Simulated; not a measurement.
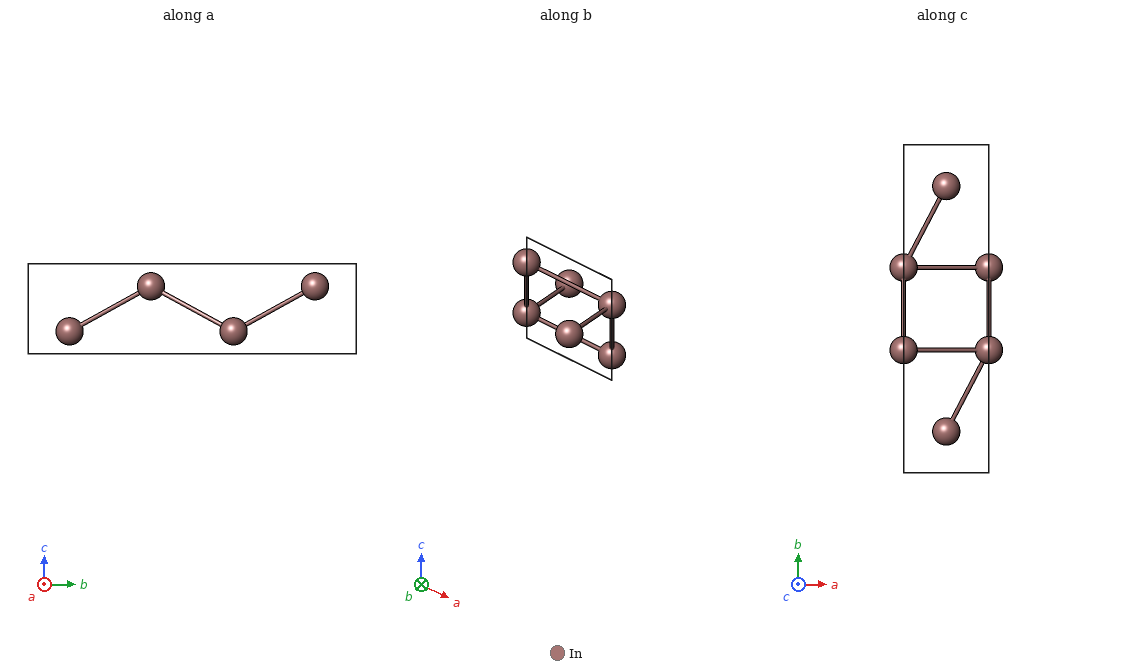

Structure drawing (ball-and-stick), viewed along the a axis, along the b axis and along the c axis. The conventional unit cell is drawn as a box.

Lattice parameters: a = 3.3714 Å, b = 11.6061 Å, c = 3.5616 Å, α = 90.000°, β = 116.458°, γ = 90.000°.

> Put the structure into a CIF in P1 with every atom of the cell, with free fractional coordinates to two decimals.

```cif
data_structure
_symmetry_space_group_name_H-M 'P 1'
_symmetry_Int_Tables_number 1
_cell_length_a 3.3714
_cell_length_b 11.6061
_cell_length_c 3.5616
_cell_angle_alpha 90.000
_cell_angle_beta 116.458
_cell_angle_gamma 90.000
_cell_volume 124.77
loop_
_atom_site_label
_atom_site_type_symbol
_atom_site_fract_x
_atom_site_fract_y
_atom_site_fract_z
_atom_site_occupancy
In1 In 0.00 0.37 0.75 1
In2 In 0.50 0.13 0.25 1
In3 In 0.50 0.87 0.75 1
In4 In 0.00 0.63 0.25 1
```

The initial geometry was a structure type filled with this element by a generator (whether the element takes this form wasn't checked). Earlier steps of the study may have refined or changed the cell and positions. An electronic-structure calculation with the program was run on it.

Run time: the RPBE equation of state behind this (2 atoms in its input) needed 14 s of wall time on 2 threads of Arm Neoverse V1. Command: `dft run input.yaml --threads 2 --pin off --max-ram 5120MiB --backend cpu --events-out ev --progress --plain --runs-dir out`. The host was shared, and the program was a development build.
